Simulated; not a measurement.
# Run report: Ti, single-point calculation

System: Ti (Im-3m, 1 atom in the cell).
Method: DFT, PBE, PAW with the program's default frozen-core files, scalar-relativistic, no spin polarisation.

Its volume is 0.65 times that of the source entry. It belongs to a series of runs on one base structure; here: volume scaled by 0.65, PAW files.

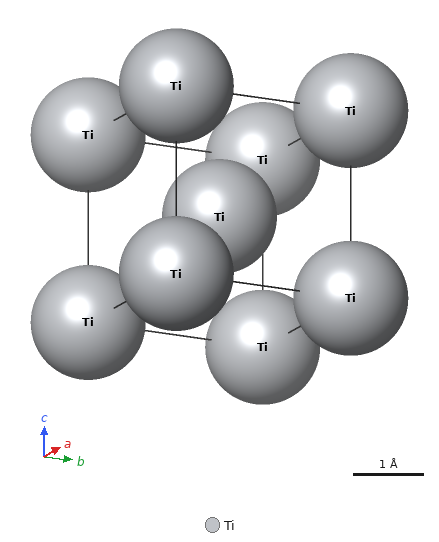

Fig. 1: The structure (spheres-only view of the cell 2 times as large as that of the calculation, set on its symmetry axes, seen at an oblique angle).

**Key numbers**

| quantity | value |
| --- | --- |
| outcome | converged |
| space group (tolerance 0.01 Å) | Im-3m (229) |
| electrons treated | 12 |
| free energy | −2498.3533 eV |
| Fermi energy | 21.353 eV |
| pressure | 86.55 GPa |
| largest force (length of the vector) | under 0.001 eV/Å |
| hardware | 1 thread of Intel Xeon (Granite Rapids), 64 GiB of memory available, shared host |
| wall time | 0.89 s |
| peak memory | 0.32 GiB |

**Notes**

The cell is under a pressure of 87 GPa at this level, so it is not at its equilibrium volume.

**Input file**
```yaml
crystal:
  lattice:
    - [-1.4118281647, 1.4118281647, 1.4118281647]
    - [1.4118281647, -1.4118281647, 1.4118281647]
    - [1.4118281647, 1.4118281647, -1.4118281647]
  atoms:
    - { symbol: Ti, position: [0.0, 0.0, 0.0] }
kpoints:
  mp_grid: { grid: [16, 16, 16] }
scf:
  occupations: { method: fermi_dirac, width: 0.1 }
hamiltonian:
  xc: pbe
  pseudopotentials: { kind: paw }
output:
  forces: true
  stress: true
  eigenvalues: true
  populations: true
  write_density: true
  write_potential: true
  elf: true
  volumetric_format: npy
```

Launch command:
```bash
dft run input.yaml --threads 1 --pin off --max-ram 2048MiB --backend cpu --events-out ev --progress --plain --runs-dir out
```

**What the program printed**
```
Engine: dft, x86_64-unknown-linux-gnu
Pseudopotentials: kind: paw
Pseudopotential: Ti, paw, valence charge 12, recommended cutoff 420 eV (normal), Ti.paw
Functional definition: PBE
  parameter kappa = 0.804
  parameter beta = 0.06672455060314922
  exchange = pbe_x(kappa = kappa, mu = beta*pi^2/3)
  correlation = pbe_c(beta = beta)
Crystal: 1 atoms, lattice volume = 11.257 Å³
Basis set: ecut = 420 eV, 225 PW (Γ), exchange–correlation on 36×36×36 points (8 copies of the dense FFT grid, shifted against one another)
Bands: 10, of which v1, the nominal top of the filled ones, is band 6 counted from 1 (5 counted from 0)
Symmetry: 48 space group operations
Space group: Im-3m (ITA 229), of the structure as read, at distance tolerance 2.2e-5 Å
k-points: 145 of 4096
Non-local potential: Ti, projectors of the file, l = 0: 3, l = 1: 2, l = 2: 3, l = 3: 1
PAW form: soft (Blöchl's): semilocal exchange-correlation on the pseudo side does not see the compensation charge
PAW one-centre angular grid: Ti, 590 points (default); XC on 64 Gauss nodes
Initial density: superposition of atomic densities (neutral atoms: chi_scale 0, normalization atom), corrected by the library's trained network
Initial wavefunctions: pseudopotential atomic-orbital guess
Functional: x = pbe(κ = 0.804, μ = 0.2195149727645171), c = pbe(β = 0.06672455060314922)
SCF iter   1: F=—  HF=-2498.353225 eV  |F-HF|=—  |Δ(HF+E_count)|=         —  Δρ=1.42e-2  dr2=6.96e-3  ethr=1.77e-3  ⟨swp⟩=4.2  Hψ=7380  notcnv=0
preconditioner: auto → none  [metal: Δε(μ)=0.029 eV  Ē_g=24.338 eV  σ=0.100 eV  W_gap=0.07  n_scr=0 (ndim 8)  ℏωp=35.0 eV  f_vac=0.000  D(μ)=1.02/eV (n_scr^D=12)]
SCF iter   2: F=—  HF=-2498.353127 eV  |F-HF|=—  |Δ(HF+E_count)|=   9.76e-5  Δρ=7.10e-3  dr2=1.66e-3  ethr=5.80e-5  ⟨swp⟩=1.0  Hψ=2610  notcnv=0
SCF iter   3: F=—  HF=-2498.353337 eV  |F-HF|=—  |Δ(HF+E_count)|=   2.10e-4  Δρ=1.29e-3  dr2=1.30e-4  ethr=1.38e-5  ⟨swp⟩=1.2  Hψ=1514  notcnv=0
SCF iter   4: F=—  HF=-2498.353277 eV  |F-HF|=—  |Δ(HF+E_count)|=   6.04e-5  Δρ=6.15e-5  dr2=2.26e-7  ethr=1.08e-6  ⟨swp⟩=2.2  Hψ=2191  notcnv=0
SCF iter   5: F=—  HF=-2498.353277 eV  |F-HF|=—  |Δ(HF+E_count)|=   4.18e-7  Δρ=6.64e-6  dr2=2.71e-9  ethr=1.89e-9  ⟨swp⟩=2.2  Hψ=2210  notcnv=0
SCF iter   6: F=-2498.353277 eV  HF=-2498.353277 eV  |F-HF|=3.18e-12  |Δ(HF+E_count)|=  1.12e-10  Δρ=4.52e-7  dr2=5.15e-12  ethr=2.25e-11  ⟨swp⟩=3.6  Hψ=6129  notcnv=0
SCF 1 converged in 6 iterations: F = -2498.353277 eV  dr2 = 5.15e-12
  greatest PAW one-centre occupation: 0.999 electrons in one spin orbital (limit 2), on the Ti atom at site 0 (counted from 0), in its partial waves of l = 0
SCF converged after 6 iterations
Free energy (F): -2498.353277 eV
Harris-Foulkes:  -2498.353277 eV  (|F-HF|=3.18e-12)
Internal energy: -2498.318207 eV  (E = F + TS)
E sigma→0 (E₀):  -2498.335742 eV
Entropy (-TS):   -0.035070 eV (-35.070 meV/atom)
Fermi energy:    21.352704 eV
--- Per-component energies (eV) ---
  E_band       = -53.340221
  E_kinetic    = 287.604579
  E_local      = -568.701786  (includes V_loc(G=0)·N_el)
  E_nonlocal   = 11.339420
  E_hartree    = 260.175455
  E_xc         = -101.458353
  E_vxc        = -127.392680  (∫ρ·V_xc dr)
  E_paw        = -1051.044102  (= ΣΔE_a)
  E_vpaw       = -176.540817  (= ΣTr[D̂ρ^β])
  E_aug_tail   = 0.000139  (compensation charges beyond the density's cutoff)
  E_ewald      = -1336.233559
  E_smearing   = -0.035070  (= −TS)
  E_closure    = 0.000000  (closes the sum)
  Σ components = -2498.353277   (vs F -2498.353277, Δ=0.00e0)
--- Forces (eV/Å), atoms counted from 1 ---
  atom   1  Ti     0.00000000    -0.00000000     0.00000000
  max |Σ_I F_I| component: 6.16e-32 eV/Å
--- Stress (GPa, compression-positive) ---
       86.546290       0.000000       0.000000
        0.000000      86.546290      -0.000000
       -0.000000      -0.000000      86.546290
  P = ⅓ Tr σ = 86.5463 GPa (865.463 kbar)
--- Band table (eV; the first three rows and the last of 145) ---
  k-point 0: bands = ["-34.6832", "-9.4845", "-9.4845", "-9.4845", "15.1662", "22.5549", "22.5549", "22.5549", "25.4799", "25.4799"]
  k-point 1: bands = ["-34.6583", "-9.5874", "-9.5131", "-9.4861", "15.3732", "22.4406", "22.5257", "22.7281", "25.3302", "25.4844"]
  k-point 2: bands = ["-34.5870", "-9.8756", "-9.5938", "-9.4907", "15.9529", "22.1282", "22.3911", "23.2342", "25.0373", "25.5064"]
  k-point 144: bands = ["-33.5574", "-11.0717", "-11.0717", "-11.0717", "17.1561", "17.1561", "27.7476", "27.7476", "27.7476", "34.3022"]
--- Löwdin populations: 1 site ---
  site symbol       q [e]
     0     Ti     11.9446
  spilling = 0.004614 (of n_electrons = 12.000000)
```

**File populations.tsv**
```
# site	symbol	l	j	q
# orbitals = lowdin
# n_electrons = 12.000000
# spilling = 0.004614
0	Ti	0_3S	-	1.835531
0	Ti	0_4S	-	0.722881
0	Ti	1_3P	-	5.945936
0	Ti	2_3D	-	3.440279
```

**File rho_z.tsv**
```
# z_ang	rho[e/angstrom^3]
# format = dft-planar-average/11
# lattice	-1.411828165	1.411828165	1.411828165
# lattice	1.411828165	-1.411828165	1.411828165
# lattice	1.411828165	1.411828165	-1.411828165
# sites	1
# site	22	0.000000000	0.000000000	0.000000000
0.000000	2.027041e0
0.135853	1.957918e0
0.271706	1.757914e0
0.407560	1.456284e0
0.543413	1.110954e0
0.679266	7.937522e-1
0.815119	5.586981e-1
0.950973	4.196760e-1
1.086826	3.561180e-1
1.222679	3.391477e-1
1.358532	3.561180e-1
1.494386	4.196760e-1
1.630239	5.586981e-1
1.766092	7.937522e-1
1.901945	1.110954e0
2.037798	1.456284e0
2.173652	1.757914e0
2.309505	1.957918e0
```

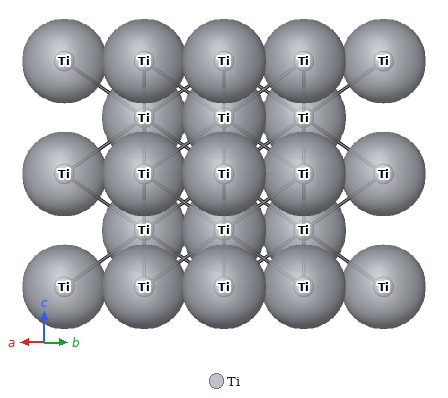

Fig. 2: Isosurface of the valence electron density at 0.4 e/Å³ (grey), seen along [110]. Sticks mark near contacts. The outline is the cell set on symmetry axes. At this value the density breaks into separate islands; it holds about 85 % of the electrons treated as valence (semicore included). It is pinched off along the Ti–Ti (2.45 Å) contacts. On the grid the lowest density along these lines, outside the cores, is 0.33 e/Å³ (Ti–Ti, 2.45 Å). In a PAW calculation such maps are meaningful between the atoms, not at the nuclei.

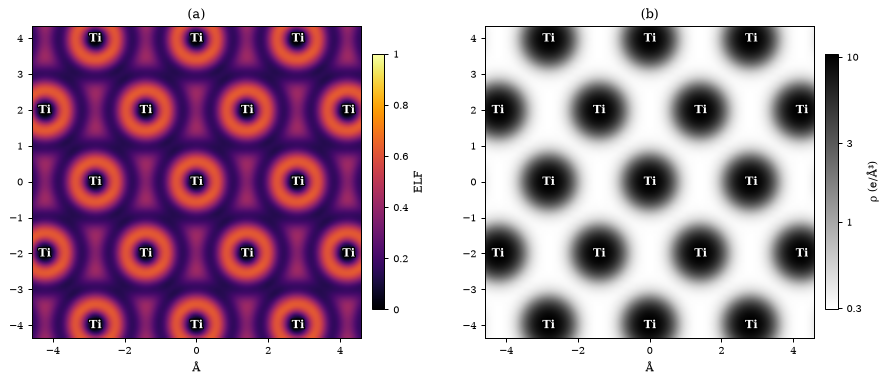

Fig. 3: (a) ELF; (b) valence pseudo-density on the (11̄0) plane of the conventional cell. Atoms in the plane: Ti. Ti–Ti (2.45 Å): ρ at the midpoint is about 0.34 e/Å³; the ELF is about 0.15 at the midpoint; no localised pair between them. Away from the nuclei the density in this plane falls to 0.29 e/Å³ at its lowest. The strong features right at Ti lie inside the PAW spheres (semicore, d or f shells) and say nothing about bonding.
